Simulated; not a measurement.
# Two runs on CsI

System: CsI (2 atoms in the cell).
Method of the first run: DFT PBE, scalar-relativistic, plane waves, PAW, no spin polarisation.

Text and figures count atoms from 1; the logs count them from 0 in places.

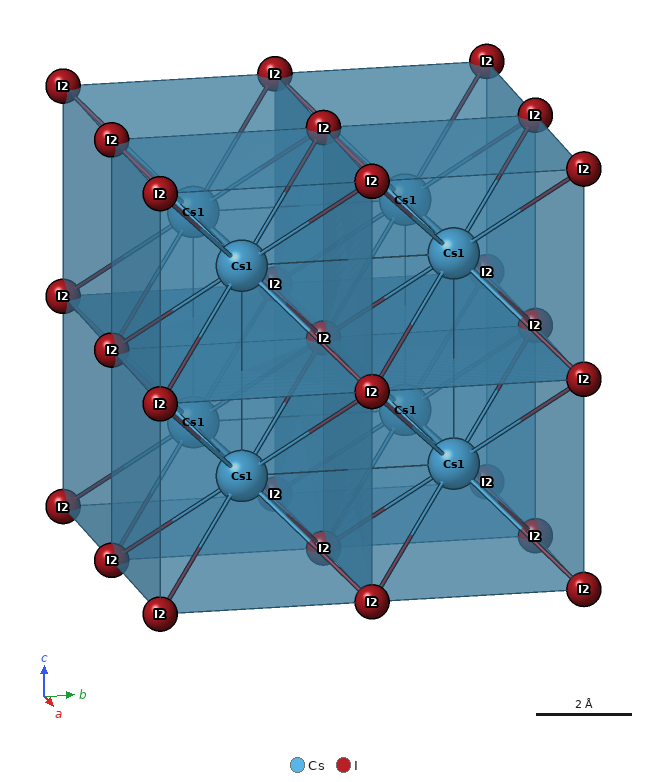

Fig. 1: The structure (polyhedral view of the cell of the calculation, seen slightly off an axis; polyhedra are completed across the faces of the cell; atoms are numbered from 1 in the order of the input). An atom can appear more than once, as a periodic image.

## The input, the first run
```yaml
crystal:
  lattice:
    - [4.588190737, 0.0, 0.0]
    - [0.0, 4.588190737, 0.0]
    - [0.0, 0.0, 4.588190737]
  atoms:
    - { symbol: Cs, position: [0.0, 0.0, 0.0] }
    - { symbol: I, position: [0.5, 0.5, 0.5] }
basis:
  ecutwfc: 420
  ecutrho_ratio: 4
kpoints:
  mp_grid: { grid: [8, 8, 8] }
hamiltonian:
  xc: pbe
scf:
  occupations: { method: gaussian, width: 0.05 }
output:
  forces: true
  stress: true
  eigenvalues: true
```

Command:
```bash
dft run input.yaml --threads 2 --pin off --max-ram 2662MiB --backend cpu --events-out ev --progress --plain --runs-dir out
```

Hardware: 2 threads of Arm Neoverse V2, 24 GiB of memory available, shared host.

## Output, shortened to warnings, some set-up lines, iterations and results (the first run)
```
Basis set: ecut = 420 eV, 1863 PW (Γ), exchange–correlation on 64×64×64 points (8 copies of the dense FFT grid, shifted against one another)
Symmetry: 48 space group operations
k-points: 35 of 512
Initial density: superposition of atomic densities (neutral atoms: chi_scale 0, normalization atom), corrected by the library's trained network
[...]
SCF iter   1: F=—  HF=-13186.743741 eV  |F-HF|=—  |Δ(HF+E_count)|=         —  Δρ=3.57e-4  dr2=8.15e-5  ethr=1.77e-3  ⟨swp⟩=8.6  Hψ=3496  notcnv=0
SCF iter   2: F=—  HF=-13186.744501 eV  |F-HF|=—  |Δ(HF+E_count)|=   7.60e-4  Δρ=2.32e-4  dr2=5.13e-5  ethr=3.13e-7  ⟨swp⟩=3.1  Hψ=1590  notcnv=0
SCF iter   3: F=—  HF=-13186.744753 eV  |F-HF|=—  |Δ(HF+E_count)|=   2.52e-4  Δρ=5.34e-5  dr2=3.08e-6  ethr=1.97e-7  ⟨swp⟩=2.0  Hψ=840  notcnv=0
SCF iter   4: F=—  HF=-13186.744756 eV  |F-HF|=—  |Δ(HF+E_count)|=   2.45e-6  Δρ=2.33e-5  dr2=4.35e-7  ethr=1.18e-8  ⟨swp⟩=2.0  Hψ=1048  notcnv=0
SCF iter   5: F=-13186.744756 eV  HF=-13186.744756 eV  |F-HF|=9.24e-9  |Δ(HF+E_count)|=   2.14e-7  Δρ=3.76e-6  dr2=1.84e-8  ethr=1.67e-9  ⟨swp⟩=2.0  Hψ=836  notcnv=0
SCF iter   6: F=-13186.744756 eV  HF=-13186.744756 eV  |F-HF|=1.74e-9  |Δ(HF+E_count)|=   1.65e-8  Δρ=1.08e-6  dr2=1.19e-9  ethr=7.09e-11  ⟨swp⟩=4.1  Hψ=2772  notcnv=0
SCF 1 converged in 6 iterations: F = -13186.744756 eV  dr2 = 1.19e-9
SCF converged after 6 iterations
Free energy (F): -13186.744756 eV
Harris-Foulkes:  -13186.744756 eV  (|F-HF|=1.74e-9)
Internal energy: -13186.744756 eV  (E = F + TS)
E sigma→0 (E₀):  -13186.744756 eV
Fermi energy:    5.776672 eV
--- Per-component energies (eV) ---
  E_band       = -437.506605
  E_kinetic    = 331.594443
  E_local      = -2463.749120  (includes V_loc(G=0)·N_el)
  E_nonlocal   = -60.058200
  E_hartree    = 1224.606440
  E_xc         = -302.962210
  E_vxc        = -255.825140  (∫ρ·V_xc dr)
  E_paw        = -9883.750521  (= ΣΔE_a)
  E_vpaw       = -438.682162  (= ΣTr[D̂ρ^β])
  E_aug_tail   = -0.000007  (compensation charges beyond the density's cutoff)
  E_ewald      = -2032.425582
  E_smearing   = -0.000000  (= −TS)
  E_closure    = 0.000000  (closes the sum)
  Σ components = -13186.744756   (vs F -13186.744756, Δ=0.00e0)
--- Forces (eV/Å), atoms counted from 1 ---
  atom   1  Cs    -0.00000000     0.00000000     0.00000000
  atom   2  I      0.00000000    -0.00000000     0.00000000
  max |Σ_I F_I| component: 3.74e-29 eV/Å
--- Stress (GPa, compression-positive) ---
        0.568565       0.000000       0.000000
        0.000000       0.568565       0.000000
        0.000000       0.000000       0.568565
  P = ⅓ Tr σ = 0.5686 GPa (5.686 kbar)
```

The input of the second run differs as follows (lines with − go, lines with + come):
```diff
-    - [4.588190737, 0.0, 0.0]
-    - [0.0, 4.588190737, 0.0]
-    - [0.0, 0.0, 4.588190737]
+    - [4.5818718156, 0.0, 0.0]
+    - [0.0, 4.5818718156, 0.0]
+    - [0.0, 0.0, 4.5818718156]
```

Predict how the results change.

With the same functional and potentials, the second run lies 0.7 meV per atom higher. The volume per atom goes from 48.29 to 48.09 Å³. The cell is scaled evenly with the atoms at fixed fractional positions, so −ΔP/Δ ln V estimates the bulk modulus midway between the two volumes: about 13 GPa. The number of SCF iterations is the same.

## Output, shortened to warnings, some set-up lines, iterations and results (the second run)
```
Basis set: ecut = 420 eV, 1863 PW (Γ), exchange–correlation on 64×64×64 points (8 copies of the dense FFT grid, shifted against one another)
Symmetry: 48 space group operations
k-points: 35 of 512
Initial density: superposition of atomic densities (neutral atoms: chi_scale 0, normalization atom), corrected by the library's trained network
[...]
SCF iter   1: F=—  HF=-13186.742277 eV  |F-HF|=—  |Δ(HF+E_count)|=         —  Δρ=3.61e-4  dr2=8.27e-5  ethr=1.77e-3  ⟨swp⟩=8.5  Hψ=3494  notcnv=0
SCF iter   2: F=—  HF=-13186.743018 eV  |F-HF|=—  |Δ(HF+E_count)|=   7.41e-4  Δρ=2.33e-4  dr2=5.27e-5  ethr=3.18e-7  ⟨swp⟩=3.1  Hψ=1584  notcnv=0
SCF iter   3: F=—  HF=-13186.743270 eV  |F-HF|=—  |Δ(HF+E_count)|=   2.51e-4  Δρ=5.64e-5  dr2=3.69e-6  ethr=2.03e-7  ⟨swp⟩=2.0  Hψ=840  notcnv=0
SCF iter   4: F=—  HF=-13186.743273 eV  |F-HF|=—  |Δ(HF+E_count)|=   3.56e-6  Δρ=2.32e-5  dr2=5.20e-7  ethr=1.42e-8  ⟨swp⟩=2.0  Hψ=1050  notcnv=0
SCF iter   5: F=-13186.743273 eV  HF=-13186.743273 eV  |F-HF|=1.70e-8  |Δ(HF+E_count)|=   2.00e-7  Δρ=4.20e-6  dr2=2.26e-8  ethr=2.00e-9  ⟨swp⟩=2.1  Hψ=800  notcnv=0
SCF iter   6: F=-13186.743273 eV  HF=-13186.743273 eV  |F-HF|=1.91e-9  |Δ(HF+E_count)|=   2.58e-8  Δρ=1.11e-6  dr2=1.26e-9  ethr=8.69e-11  ⟨swp⟩=4.0  Hψ=2758  notcnv=0
SCF 1 converged in 6 iterations: F = -13186.743273 eV  dr2 = 1.26e-9
SCF converged after 6 iterations
Free energy (F): -13186.743273 eV
Harris-Foulkes:  -13186.743273 eV  (|F-HF|=1.91e-9)
Internal energy: -13186.743273 eV  (E = F + TS)
E sigma→0 (E₀):  -13186.743273 eV
Fermi energy:    5.820441 eV
--- Per-component energies (eV) ---
  E_band       = -436.565638
  E_kinetic    = 331.639889
  E_local      = -2459.116308  (includes V_loc(G=0)·N_el)
  E_nonlocal   = -60.053623
  E_hartree    = 1222.752754
  E_xc         = -302.984853
  E_vxc        = -255.856809  (∫ρ·V_xc dr)
  E_paw        = -9883.752600  (= ΣΔE_a)
  E_vpaw       = -438.684466  (= ΣTr[D̂ρ^β])
  E_aug_tail   = -0.000006  (compensation charges beyond the density's cutoff)
  E_ewald      = -2035.228527
  E_smearing   = -0.000000  (= −TS)
  E_closure    = -0.000000  (closes the sum)
  Σ components = -13186.743273   (vs F -13186.743273, Δ=0.00e0)
--- Forces (eV/Å), atoms counted from 1 ---
  atom   1  Cs    -0.00000000     0.00000000     0.00000000
  atom   2  I      0.00000000    -0.00000000    -0.00000000
  max |Σ_I F_I| component: 1.03e-29 eV/Å
--- Stress (GPa, compression-positive) ---
        0.621457       0.000000       0.000000
        0.000000       0.621457       0.000000
        0.000000       0.000000       0.621457
  P = ⅓ Tr σ = 0.6215 GPa (6.215 kbar)
```

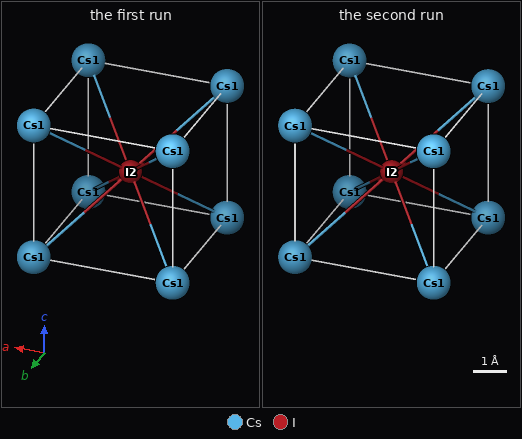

Fig. 2: The two input geometries at one scale (ball-and-stick view of the cell of the calculation, seen at an oblique angle). The atoms keep their places relative to the cell (all moves are under 0.005 Å). Cell: a = b = c 4.588 → 4.582 Å (−0.1 %). Volume −0.4 %. Among the contacts that change: Cs1–I2 3.973 → 3.968 Å.

## The two runs side by side

| quantity | the first run | the second run |
| --- | --- | --- |
| outcome | converged | converged |
| free energy per atom (eV) | −6593.3724 | −6593.3716 |
| gap on the mesh (eV) | 3.84 | 3.86 |
| pressure (GPa) | 0.57 | 0.62 |
| volume per atom (Å³) | 48.29 | 48.09 |
| largest force (eV/Å) | 0.000 | 0.000 |
| SCF iterations | 6 | 6 |
| irreducible k-points | 35 | 35 |
| plane waves at Γ | 1863 | 1863 |
| wall time (shared host) | 1.7 s | 1.7 s |
